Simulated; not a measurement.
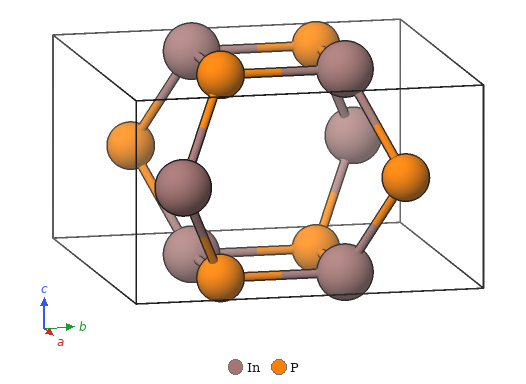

Structure drawing (ball-and-stick), viewed slightly off an axis. The parallelepiped is the simulation cell.

```yaml
crystal:
  lattice:
    - [7.27733, 0.00000, 0.00000]
    - [0.00000, 7.27733, 0.00000]
    - [0.00000, 0.00000, 4.21543]
  atoms:
    - { symbol: In, position: [0.67811, 0.67811, 0.00000] }
    - { symbol: In, position: [0.82189, 0.17811, 0.50000] }
    - { symbol: In, position: [0.32189, 0.32189, 0.00000] }
    - { symbol: In, position: [0.17811, 0.82189, 0.50000] }
    - { symbol: P, position: [0.81948, 0.81948, 0.50000] }
    - { symbol: P, position: [0.68052, 0.31948, 0.00000] }
    - { symbol: P, position: [0.18052, 0.18052, 0.50000] }
    - { symbol: P, position: [0.31948, 0.68052, 0.00000] }
```

Results below were computed with DFT PBE, scalar-relativistic, plane waves, PAW; the settings were an energy cutoff of 420 eV, a 6×6×8 sampling of the Brillouin zone, Gaussian smearing of 0.02 eV, no spin polarisation.

**List the Bader charges.**

In +0.89 e; P -0.89 e.

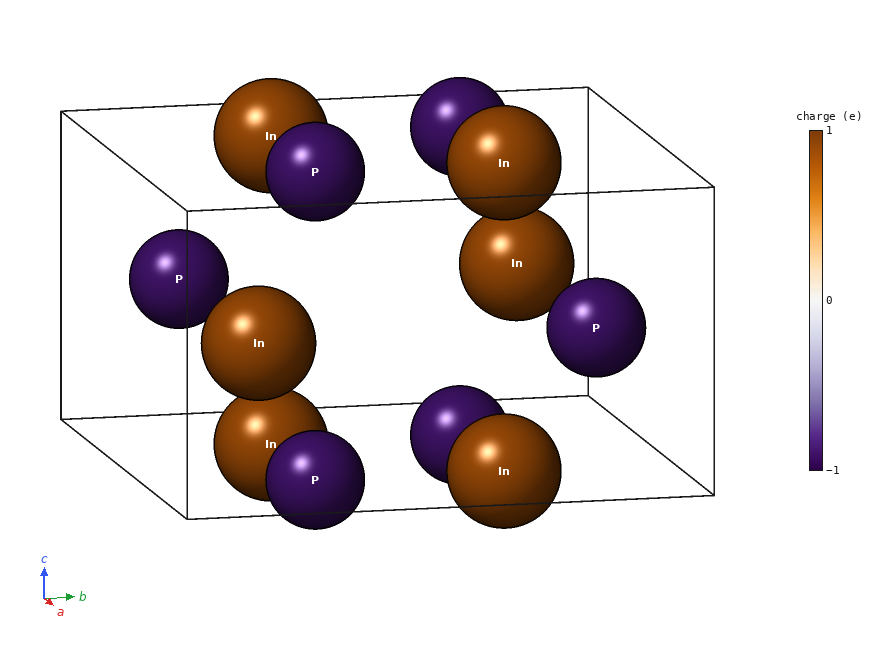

The atoms coloured by those charges.

The model was built from a structure type filled with these elements by a generator (whether the compound takes this form wasn't checked). Earlier steps of the study may have refined or changed the cell and positions. It went into a calculation with the program.

The PBE single point behind this (8 atoms in its input) took 2.4 min on one thread of Intel Xeon 6975P-C (Granite Rapids), with a peak memory of 1.1 GiB. Launch command: `dft run input.yaml --threads 1 --pin off --max-ram 2560MiB --backend cpu --events-out ev --progress --plain --runs-dir out`. The host was shared with other jobs. The program was a development build.
